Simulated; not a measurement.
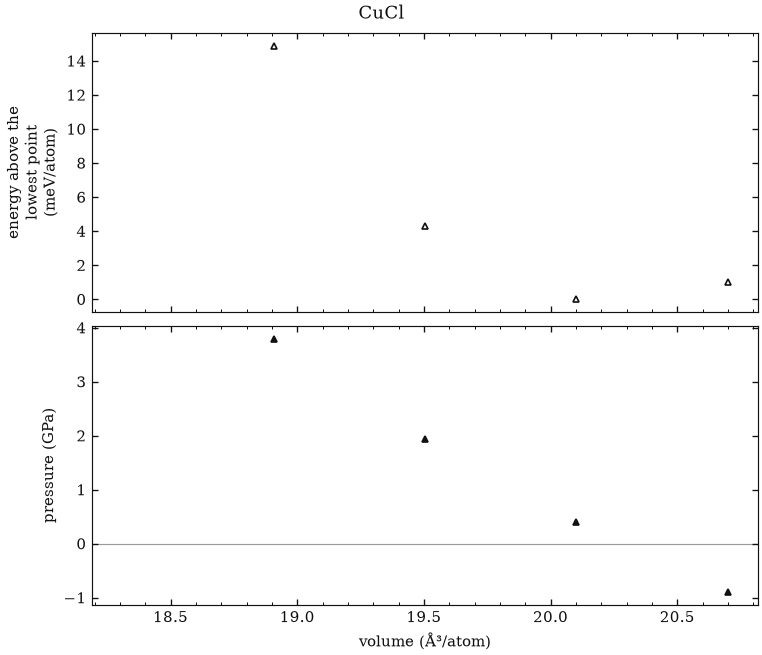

Plotted: energy above the lowest point and pressure against volume for CuCl, space group F-43m (No. 216) (one of a set of cubic test structures, which need not be the stable phase).

How it was computed, with a development build: equation of state of a cubic crystal from periodic Kohn-Sham density functional theory without spin, third-order Birch-Murnaghan fit to the free energies; pressure corrected for the finite basis. Level: HSE06.

- structure type: zinc blende
- atoms in cell: 2
- space group number: 216
- lattice centring: face-centred primitive
- k mesh: 4×4×4
- occupation method: Fermi–Dirac
- occupation width: 0.05 eV
- wave cutoff: 700 eV
- datasets: hand-made PAW
- density tolerance: 1e-10 eV
- bands: 17
- density cutoff ratio: 4
- search for lower states: default
- exchange singularity: regularized

The point at volume 18.31 Å³/atom is left out of the plot. What does the calculation give there?

```json
{"volume (Å³/atom)": "18.31", "energy above the lowest point (meV/atom)": "33.1", "pressure (GPa)": "6.019"}
```

Limits of the calculation: modest k-mesh, values are not fully converged in k.
